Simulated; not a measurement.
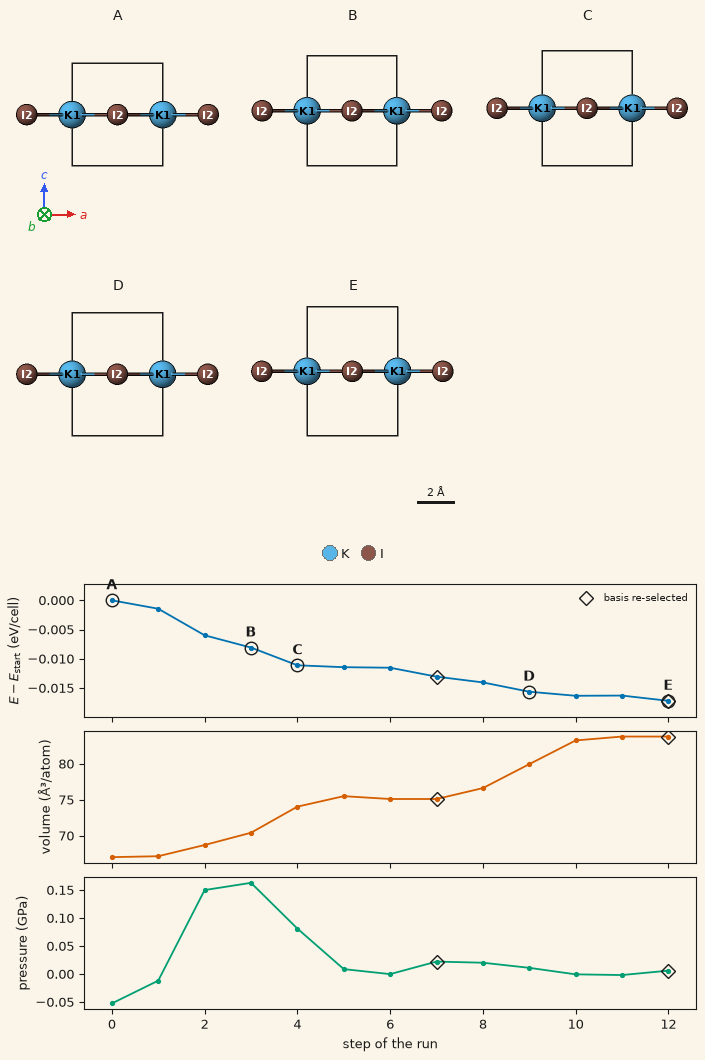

Frames of a relaxation of a crystal of KI (built on the random type), marked on the history of the run. Style: ball-and-stick. Shown: the cell of the calculation, along the b axis.

Case: random cell with space group Cmme (No. 67).

Method: DFT PBE, scalar-relativistic, plane waves, PAW. (plane-wave cutoff 420 eV; k-point mesh 6 × 6 × 4; occupations gaussian; smearing width 0.02 eV; no spin polarisation; cell and atoms relaxed; force threshold 0.01 eV/Å; at most 80 steps)

What happens along the run?

Over 10 accepted moves (12 points after the start) the energy falls by 17.2 meV per cell of the calculation. All forces vanish by symmetry, so only the cell relaxes. The pressure goes from −0.05 to 0.01 GPa. At 2 points the geometry stayed and the basis and grid were re-selected for the new cell (energy shift of 1.5 meV per cell of the calculation at most each time). No atom moves by more than 0.005 Å relative to the cell. Cell: a = b 4.913 → 4.897 Å (−0.3 %), c 5.553 → 6.988 Å (+25.8 %). Volume +25.0 %. Near-neighbour distances that change, for instance: K1–I2 3.474 → 3.463 Å. The space group stays P4/mmm (No. 123). The run took 98 s on 1 thread of Intel(R) Xeon(R) Platinum 8259CL CPU @ 2.50GHz (Skylake/Cascade Lake), on a shared host, peak memory 0.48 GiB. Energy changes below include the shifts from bases selected anew. From step 0 to 3: volume +5.1 %, energy −8.1 meV per cell of the calculation. From step 3 to 4: volume +5.2 %, energy −3.0 meV per cell of the calculation. From step 4 to 9: volume +8.0 %, energy −4.5 meV per cell of the calculation. From step 9 to 12: volume +4.8 %, energy −1.6 meV per cell of the calculation.

Limits of the set-up: without a dispersion correction the spacing of layers or molecules that only dispersion holds together is unreliable.
